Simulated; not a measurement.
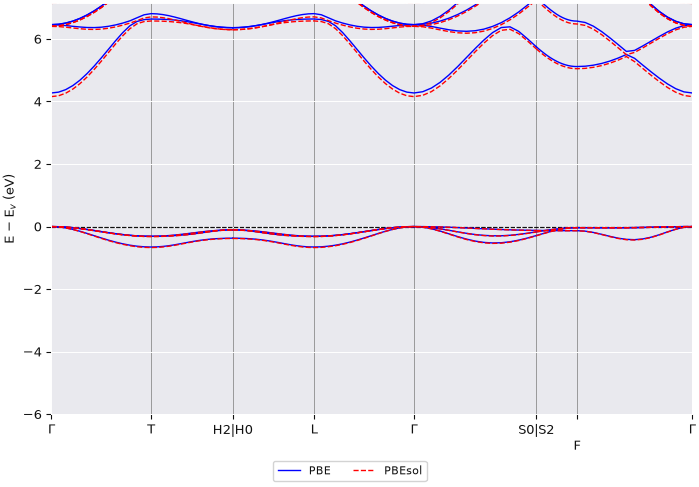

Band structures of CsBr, space group R-3m, 2 atoms in the cell, by two methods on the same cell. Each is counted from its own valence-band top.

> What changes from one method to the other?

PBE gives a gap of 4.27 eV along the path and PBEsol gives a gap of 4.16 eV along the path. Over the top 3 filled bands the two differ by 0.01 eV on average.

Settings. PBE: DFT PBE, scalar-relativistic, plane waves, PAW, no spin polarisation, 6×6×6 k mesh, 420 eV cutoff, Gaussian smearing of 0.02 eV. PBEsol: DFT PBEsol, scalar-relativistic, plane waves, PAW, no spin polarisation, 6×6×6 k mesh, 420 eV cutoff, Gaussian smearing of 0.02 eV.

The structure is an invented one, so it need not be a known or stable phase.

Wall times with 2 atoms in the input: PBEsol single point, 18 s; PBE single point, 18 s. They ran on one thread of Arm Neoverse V1. Each time covers all that its run computed. The hosts were shared, and the program was a development build.
